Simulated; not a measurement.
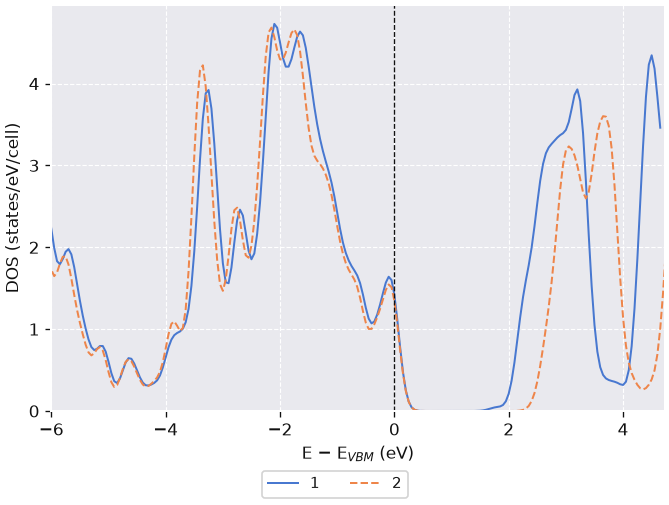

Total densities of states of GaSe (slab), 4 atoms in the cell, GaSe-type monolayer type, by two methods on the same cell. The curves are built from the levels of the k mesh with Gaussians 0.3 eV wide, which also blur the band edges. Each is counted from its own valence-band top.

### Which curve is which? The methods: r2SCAN, LDA.

1 is LDA; 2 is r2SCAN. LDA gives a gap of 1.79 eV and r2SCAN gives a gap of 2.47 eV.

Settings. LDA: DFT, LDA, plane waves, PAW, no spin polarisation, 12×12×1 k mesh, 420 eV cutoff. r2SCAN: DFT, r2SCAN, plane waves, PAW, no spin polarisation, 12×12×1 k mesh, 500 eV cutoff.
